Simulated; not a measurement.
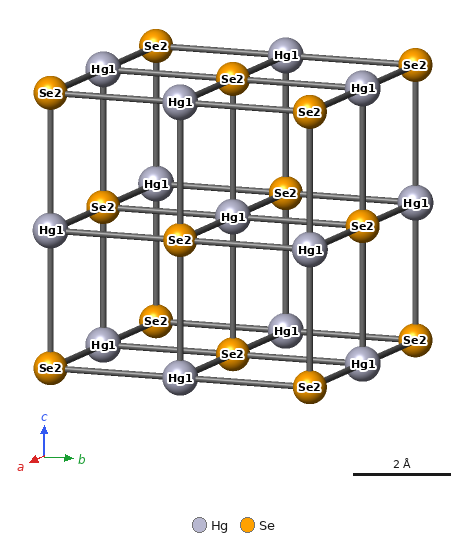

Fig. 1: The structure (ball-and-stick view of the cell 4 times as large as that of the calculation, set on its symmetry axes, seen slightly off an axis; atoms are numbered from 1 in the order of the input). An atom can appear more than once, as a periodic image. Near neighbours in the periodic cell (some may lie outside the picture): Hg has 6 Se at 2.90 Å; Se has 6 Hg at 2.90 Å.

# HgSe: a changed input and its effect

System: HgSe (Fm-3m, 2 atoms in the cell).
Method of run A: DFT PBE, scalar-relativistic, plane waves, PAW, no spin polarisation.

The structure was built on a prototype by a generator; it need not be a known phase. Text and figures count atoms from 1; the logs count them from 0 in places.

## Input file, run A
```yaml
crystal:
  lattice:
    - [0.0, 2.8950399994, 2.8950399994]
    - [2.8950399994, 0.0, 2.8950399994]
    - [2.8950399994, 2.8950399994, 0.0]
  atoms:
    - { symbol: Hg, position: [0.5, 0.5, 0.5] }
    - { symbol: Se, position: [0.0, 0.0, 0.0] }
basis:
  ecutwfc: 420
  ecutrho_ratio: 4
kpoints:
  mp_grid: { grid: [10, 10, 10] }
hamiltonian:
  xc: pbe
scf:
  occupations: { method: gaussian, width: 0.05 }
output:
  forces: true
  stress: true
  eigenvalues: true
```

Command:
```bash
dft run input.yaml --threads 2 --pin off --max-ram 2662MiB --backend cpu --events-out ev --progress --plain --runs-dir out
```

Hardware: 2 threads of Arm Neoverse V1, 24 GiB of memory available, shared host.

## Output, shortened to warnings, some set-up lines, iterations and results (run A)
```
Basis set: ecut = 420 eV, 941 PW (Γ), exchange–correlation on 60×60×60 points (8 copies of the dense FFT grid, shifted against one another)
Symmetry: 48 space group operations
k-points: 47 of 1000
Initial density: superposition of atomic densities (neutral atoms: chi_scale 0, normalization atom), corrected by the library's trained network
[...]
SCF iter   1: F=—  HF=-19282.643010 eV  |F-HF|=—  |Δ(HF+E_count)|=         —  Δρ=2.03e-3  dr2=3.65e-3  ethr=1.77e-3  ⟨swp⟩=5.8  Hψ=4393  notcnv=0
SCF iter   2: F=—  HF=-19282.643173 eV  |F-HF|=—  |Δ(HF+E_count)|=   1.63e-4  Δρ=1.15e-3  dr2=1.27e-3  ethr=1.01e-5  ⟨swp⟩=2.1  Hψ=1551  notcnv=0
SCF iter   3: F=—  HF=-19282.642876 eV  |F-HF|=—  |Δ(HF+E_count)|=   2.97e-4  Δρ=2.87e-4  dr2=3.20e-5  ethr=3.54e-6  ⟨swp⟩=2.8  Hψ=1679  notcnv=0
SCF iter   4: F=—  HF=-19282.642861 eV  |F-HF|=—  |Δ(HF+E_count)|=   1.54e-5  Δρ=1.62e-4  dr2=5.16e-6  ethr=8.90e-8  ⟨swp⟩=2.0  Hψ=1688  notcnv=0
SCF iter   5: F=—  HF=-19282.642864 eV  |F-HF|=—  |Δ(HF+E_count)|=   3.09e-6  Δρ=3.31e-5  dr2=8.08e-7  ethr=1.43e-8  ⟨swp⟩=2.0  Hψ=1413  notcnv=0
SCF iter   6: F=-19282.642864 eV  HF=-19282.642864 eV  |F-HF|=4.22e-8  |Δ(HF+E_count)|=   3.34e-7  Δρ=1.14e-5  dr2=6.79e-8  ethr=2.78e-10  ⟨swp⟩=3.0  Hψ=4129  notcnv=0
SCF 1 converged in 6 iterations: F = -19282.642864 eV  dr2 = 6.79e-8
SCF converged after 6 iterations
Free energy (F): -19282.642864 eV
Harris-Foulkes:  -19282.642864 eV  (|F-HF|=4.22e-8)
Internal energy: -19282.641660 eV  (E = F + TS)
E sigma→0 (E₀):  -19282.642262 eV
Entropy (-TS):   -0.001204 eV (-0.602 meV/atom)
Fermi energy:    10.880844 eV
--- Per-component energies (eV) ---
  E_band       = -790.152677
  E_kinetic    = 720.273589
  E_local      = -4981.693838  (includes V_loc(G=0)·N_el)
  E_nonlocal   = -521.844511
  E_hartree    = 2287.693596
  E_xc         = -323.716354
  E_vxc        = -359.299003  (∫ρ·V_xc dr)
  E_paw        = -11856.155120  (= ΣΔE_a)
  E_vpaw       = -222.989263  (= ΣTr[D̂ρ^β])
  E_aug_tail   = 0.000346  (compensation charges beyond the density's cutoff)
  E_ewald      = -4607.199368
  E_smearing   = -0.001204  (= −TS)
  E_closure    = 0.000000  (closes the sum)
  Σ components = -19282.642864   (vs F -19282.642864, Δ=0.00e0)
--- Forces (eV/Å), atoms counted from 1 ---
  atom   1  Hg     0.00000000    -0.00000000     0.00000000
  atom   2  Se    -0.00000000     0.00000000     0.00000000
  max |Σ_I F_I| component: 1.32e-28 eV/Å
--- Stress (GPa, compression-positive) ---
       -0.012256       0.000000      -0.000000
       -0.000000      -0.012256       0.000000
        0.000000       0.000000      -0.012256
  P = ⅓ Tr σ = -0.0123 GPa (-0.123 kbar)
```

For run B the input was changed thus:
```diff
-  mp_grid: { grid: [10, 10, 10] }
+  mp_grid: { grid: [10, 9, 11] }
+  max_iter: 50
-  eigenvalues: true
```

How does run B compare with run A?

The free energy of run B is 0.7 meV per atom lower, which comes mainly from the change of mesh; a solver setting shouldn't move a converged energy. The number of SCF iterations is the same. The irreducible k-points go from 47 to 496.

## Output, shortened to warnings, some set-up lines, iterations and results (run B)
```
Warning: crystal.symmetry: narrowed to the stabiliser of the k-point mesh — unitary ops 48 → 2; excluded 46 operations that carry a point of the 10×9×11 mesh (shift [0, 0, 0]) off the mesh (the run samples exactly the mesh kpoints.mp_grid names, as under crystal.symmetry.detect: false, and its converged state has the mesh's symmetry, not the crystal's; ε∞, the Born charges and the force constants …
Basis set: ecut = 420 eV, 941 PW (Γ), exchange–correlation on 60×60×60 points (8 copies of the dense FFT grid, shifted against one another)
Symmetry: 2 space group operations
k-points: 496 of 990
Initial density: superposition of atomic densities (neutral atoms: chi_scale 0, normalization atom), corrected by the library's trained network
[...]
SCF iter   1: F=—  HF=-19282.643665 eV  |F-HF|=—  |Δ(HF+E_count)|=         —  Δρ=1.16e-3  dr2=1.08e-3  ethr=1.77e-3  ⟨swp⟩=5.8  Hψ=46406  notcnv=0
SCF iter   2: F=—  HF=-19282.644363 eV  |F-HF|=—  |Δ(HF+E_count)|=   6.98e-4  Δρ=3.29e-4  dr2=5.26e-5  ethr=3.01e-6  ⟨swp⟩=2.0  Hψ=19350  notcnv=0
SCF iter   3: F=—  HF=-19282.644357 eV  |F-HF|=—  |Δ(HF+E_count)|=   6.40e-6  Δρ=1.12e-4  dr2=6.29e-6  ethr=1.46e-7  ⟨swp⟩=2.0  Hψ=17989  notcnv=0
SCF iter   4: F=—  HF=-19282.644354 eV  |F-HF|=—  |Δ(HF+E_count)|=   3.29e-6  Δρ=2.60e-5  dr2=3.23e-7  ethr=1.75e-8  ⟨swp⟩=2.0  Hψ=17928  notcnv=0
SCF iter   5: F=-19282.644354 eV  HF=-19282.644354 eV  |F-HF|=7.41e-9  |Δ(HF+E_count)|=   2.63e-7  Δρ=3.86e-6  dr2=3.00e-9  ethr=8.97e-10  ⟨swp⟩=2.0  Hψ=18611  notcnv=0
SCF iter   6: F=-19282.644354 eV  HF=-19282.644354 eV  |F-HF|=2.40e-10  |Δ(HF+E_count)|=   8.44e-9  Δρ=5.84e-7  dr2=6.09e-11  ethr=8.32e-12  ⟨swp⟩=2.0  Hψ=32601  notcnv=0
SCF 1 converged in 6 iterations: F = -19282.644354 eV  dr2 = 6.09e-11
SCF converged after 6 iterations
Free energy (F): -19282.644354 eV
Harris-Foulkes:  -19282.644354 eV  (|F-HF|=2.40e-10)
Internal energy: -19282.643028 eV  (E = F + TS)
E sigma→0 (E₀):  -19282.643691 eV
Entropy (-TS):   -0.001325 eV (-0.663 meV/atom)
Fermi energy:    10.917970 eV
--- Per-component energies (eV) ---
  E_band       = -789.743120
  E_kinetic    = 720.306232
  E_local      = -4982.160650  (includes V_loc(G=0)·N_el)
  E_nonlocal   = -521.782835
  E_hartree    = 2288.024598
  E_xc         = -323.693662
  E_vxc        = -359.268212  (∫ρ·V_xc dr)
  E_paw        = -11856.137689  (= ΣΔE_a)
  E_vpaw       = -222.887092  (= ΣTr[D̂ρ^β])
  E_aug_tail   = 0.000347  (compensation charges beyond the density's cutoff)
  E_ewald      = -4607.199368
  E_smearing   = -0.001325  (= −TS)
  E_closure    = -0.000000  (closes the sum)
  Σ components = -19282.644354   (vs F -19282.644354, Δ=0.00e0)
--- Forces (eV/Å), atoms counted from 1 ---
  atom   1  Hg     0.00000000     0.00000000     0.00000000
  atom   2  Se     0.00000000     0.00000000     0.00000000
  max |Σ_I F_I| component: 0.00e0 eV/Å
--- Stress (GPa, compression-positive) ---
        0.005735      -0.056270      -0.032661
       -0.056270       0.247375      -0.000290
       -0.032661      -0.000290       0.086044
  P = ⅓ Tr σ = 0.1131 GPa (1.131 kbar)
```

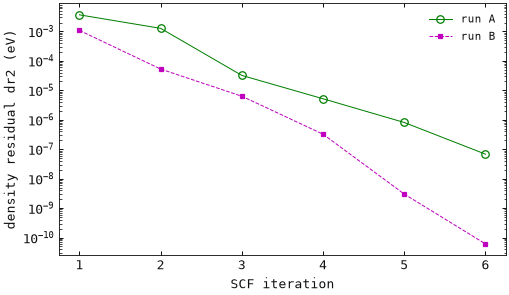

Fig. 2: Convergence of the two runs: density residual dr2 against the SCF iteration. Run A takes 6 iterations in all, and run B takes 6.

## The two runs side by side

```tsv
quantity	run A	run B
outcome	converged	converged
free energy per atom (eV)	−9641.3214	−9641.3222
energy per atom, smearing taken to zero (eV)	−9641.3211	−9641.3218
gap on the mesh (eV)	0.00	–
pressure (GPa)	−0.01	0.11
largest force (eV/Å)	0.000	0.000
SCF iterations	6	6
irreducible k-points	47	496
plane waves at Γ	941	941
wall time (shared host)	1.4 s	12 s
```

For run A: Spin–orbit coupling is left out, which matters for Hg. For run B: A setting was made wrong on purpose: a mesh that breaks the symmetry (`kpoints.mp_grid.grid`). It hardly changed the energy here: the run converged to that of the sound run within 1 meV per atom. Warnings: the k-point mesh lowers the symmetry that the run can use.
